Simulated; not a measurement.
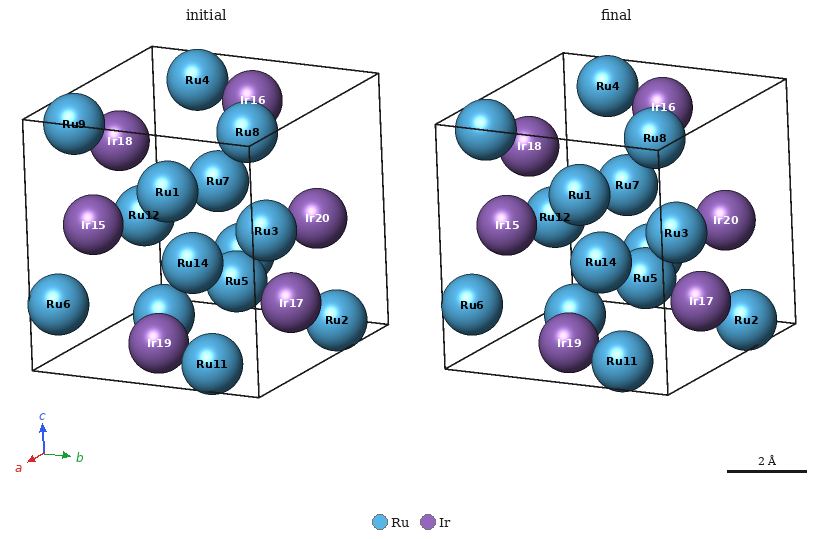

The structure of crystalline Ir$_{3}$Ru$_{7}$ (a generated structure, set up in P1) (coarse preliminary run) before (left) and after (right) a relaxation, at one scale.

The picture is a spheres-only view of the cell of the calculation, reduced to other axes, seen from a free direction. Lengths and directions refer to the drawn axes.

Case: 4 of 18 Ru atoms taken out at random.

All numbers below come from DFT PBEsol, scalar-relativistic, plane waves, PAW.

The input:
```yaml
crystal:
  lattice:
    - [2.7005873324, -4.67755447, -4.2697280549]
    - [-5.4011746648, 0.0, -4.2697280549]
    - [2.7005873324, 4.67755447, -4.2697280549]
  atoms:
    - { symbol: Ru, position: [0.0836931004, 0.2485157948, 0.4188674564] }
    - { symbol: Ru, position: [0.7523443974, 0.9202206247, 0.0841869827] }
    - { symbol: Ru, position: [0.2448200023, 0.4148880055, 0.0822456407] }
    - { symbol: Ru, position: [0.915023047, 0.0821392344, 0.7542631864] }
    - { symbol: Ru, position: [0.5788007663, 0.7503799716, 0.4185076036] }
    - { symbol: Ru, position: [0.0807730072, 0.7511690552, 0.9209027208] }
    - { symbol: Ru, position: [0.7492881765, 0.4189362786, 0.5831209428] }
    - { symbol: Ru, position: [0.4130959639, 0.0892484857, 0.2480108113] }
    - { symbol: Ru, position: [0.2490091413, 0.0809666187, 0.918127991] }
    - { symbol: Ru, position: [0.9185210083, 0.7539679561, 0.5801428091] }
    - { symbol: Ru, position: [0.0799048615, 0.9156941064, 0.2483228163] }
    - { symbol: Ru, position: [0.7471082063, 0.5896893316, 0.9152717659] }
    - { symbol: Ru, position: [0.5823856271, 0.9202446645, 0.7492648481] }
    - { symbol: Ru, position: [0.2502104897, 0.5814575298, 0.4180403858] }
    - { symbol: Ir, position: [0.0819953114, 0.4157063366, 0.7527178593] }
    - { symbol: Ir, position: [0.7522466658, 0.0810169538, 0.4189852626] }
    - { symbol: Ir, position: [0.4110973899, 0.7499929106, 0.0825995069] }
    - { symbol: Ir, position: [0.5863828018, 0.2460339293, 0.9181589116] }
    - { symbol: Ir, position: [0.2465636343, 0.9174721963, 0.5799149104] }
    - { symbol: Ir, position: [0.9192555823, 0.5807670536, 0.2510362077] }
  symmetry: { detect: false }
basis:
  ecutwfc: 420
kpoints:
  mp_grid: { grid: [2, 2, 2], shift: [0.5, 0.5, 0.5] }
hamiltonian:
  xc: pbesol
scf:
  occupations: { method: gaussian, width: 0.1 }
  lower_state_search: "off"
output:
  forces: true
  stress: true
  eigenvalues: true
relax:
  adjacent_minimum: "off"
  f_tol: 0.04
  max_steps: 50
  cell: { stress_tol: 0.3 }
```

Launched with:
```bash
dft run input.yaml --threads 4 --pin off --max-ram 9216MiB --backend cpu --events-out ev --progress --plain --runs-dir out
```

Q: Describe what moved and what it gained.

A: After 6 accepted moves (8 points after the start) the energy has fallen by 1.295 eV per cell of the calculation. Largest force component: 0.96 eV/Å at the start, 0.035 eV/Å at the end. The pressure goes from −14.01 to −0.01 GPa. The line search rejected the trial step at point 6 of the run, counted from 0. The SCF was repeated once at an unchanged geometry on a basis and grid sized afresh for the cell, which shifted the energy by 7.8 meV per cell of the calculation at most. The largest moves relative to the cell, 0.099 Å, are those of Ru5 and Ir18. Ir18 goes along [−1 −3 −2]. By element the largest moves are Ir 0.099 Å, Ru 0.098 Å. The volume changes by −6.2 %, with a 6.885 → 6.750 Å (−2.0 %), b 6.885 → 6.755 Å (−1.9 %), c 6.885 → 6.709 Å (−2.5 %), γ 85.6° → 86.1°. Among the contacts that change: Ru12–Ir18 2.686 → 2.484 Å, Ru5–Ru7 2.695 → 2.512 Å, Ru8–Ir16 2.690 → 2.545 Å, Ru12–Ir17 2.700 → 2.562 Å. The space group stays P1 (No. 1). The run took 52 s on 4 threads of Intel(R) Xeon(R) 6975P-C (Granite Rapids), with other jobs on the host, peak memory 1.5 GiB.

Limits of the set-up: the k-point mesh may be coarse for a cell with partly filled bands.
